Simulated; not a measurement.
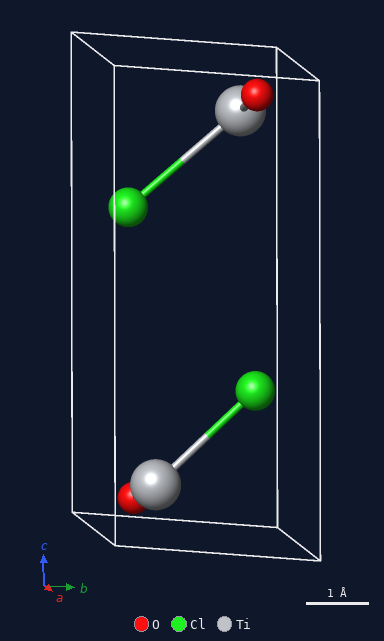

View slightly off an axis, drawn as a ball-and-stick model. The frame is the simulation cell; atoms at its boundary are shown with their periodic copies.

```xyz
6
Lattice="3.8102 0.0742 -0.0202 0.0658 3.3825 -0.1595 -0.0430 -0.3818 7.8664" Properties=species:S:1:pos:R:3 pbc="T T T"
O     3.0163    2.2021    7.3188
O     0.9083    0.8470    0.3813
Cl    0.9281    0.5256    5.1465
Cl    2.9031    2.4202    2.4525
Ti    1.0128    2.2851    6.7841
Ti    2.7812    0.8716    0.8574
```

Calculation details: unnamed code, DFT, PAW plane waves, r2SCAN+U; an energy cutoff of 500 eV, a 5×5×3 mesh of k-points, cold smearing of 0.014 eV, U_eff = 2.13 eV on Ti d, collinear spins. The state is ferromagnetic.

Give the Bader charge of each element.

Ti +1.99 e; Cl -0.66 e; O -1.33 e. The transfer is large, as in an ionic solid.

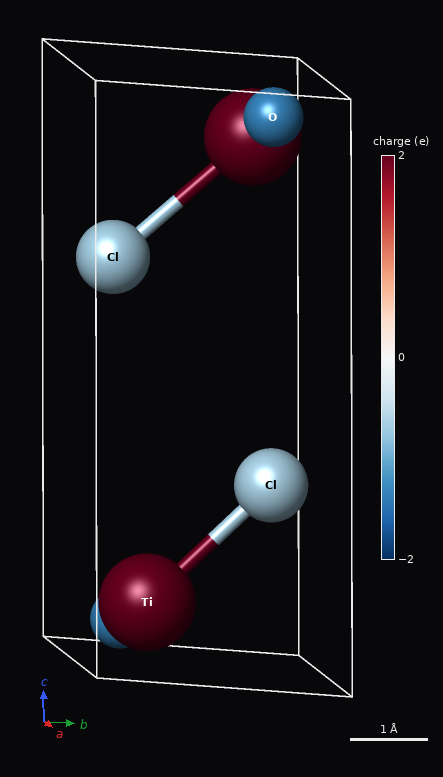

The atoms coloured by those charges.

The geometry is that of a known structure type with the cell strained and the atoms shaken on purpose, without relaxation. It was the input of a calculation with the program.

At this level of theory the cell isn't at rest (compressed, at 7 GPa and force components up to 2.1 eV/Å), so its distances can differ from those at equilibrium, the more so the softer the solid, and its magnetic state may change on relaxation.

The run behind this (6 atoms in its input) took 2.9 min of wall time on one thread (processor not recorded). The program was a development build.
